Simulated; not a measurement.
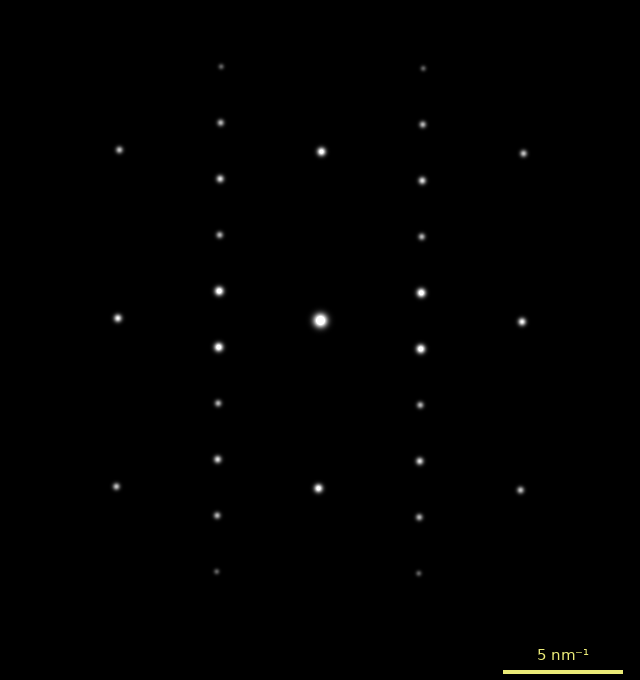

The pattern is a kinematic simulation for 200 kV electrons (no multiple scattering; isotropic B = 0.5 Å²).

It belongs to Nb, space group P6/mmm (No. 191), a = 4.88 Å, c = 2.68 Å (hexagonal axes). Structure: the end point of a relaxation with the program, DFT, r2SCAN, plane waves (500 eV) with PAW, scalar-relativistic; the starting structure was generated, so it need not be a known form of this composition.

Q: Measure the pattern against the scale bar and name the zone.

A: The spots form a centred rectangular net whose two shortest vectors correspond to d = 4.22 Å and 2.26 Å, 74.5° apart. They index as 0 1 0 (itself too weak to see) and 1 0 -1, so the zone axis is ±[101] (or an equivalent direction of <101>).

Q: Which reflections of this zone are missing, and why?

A: Reflections such as 0 1 0, 0 2 0, 2 -2 -2 are allowed by the space group alone, but for these atoms absent or too weak to see.

Q: List the strongest reflections.

A: Strongest reflections with d > 0.80 Å, one of each family (|F|² from tabulated Gaussian fits of the electron scattering factors, times a small damping for the curvature of the Ewald sphere):

```csv
hkl,d (Å),I (strongest = 100)
1 0 -1,2.260,100
0 3 0,1.408,78
2 -1 -2,1.173,47
1 2 -1,1.371,32
2 2 -2,0.901,20
1 3 -1,1.073,16
```

The r2SCAN relaxation behind this (3 atoms in its input) took 80 s (wall time) on one thread of Intel Xeon Platinum 8259CL (Skylake/Cascade Lake). Launch command: `dft run input.yaml --threads 1 --pin off --max-ram 3584MiB --backend cpu --events-out ev --progress --plain --runs-dir out`. The host was shared with other jobs. The program was a development build.
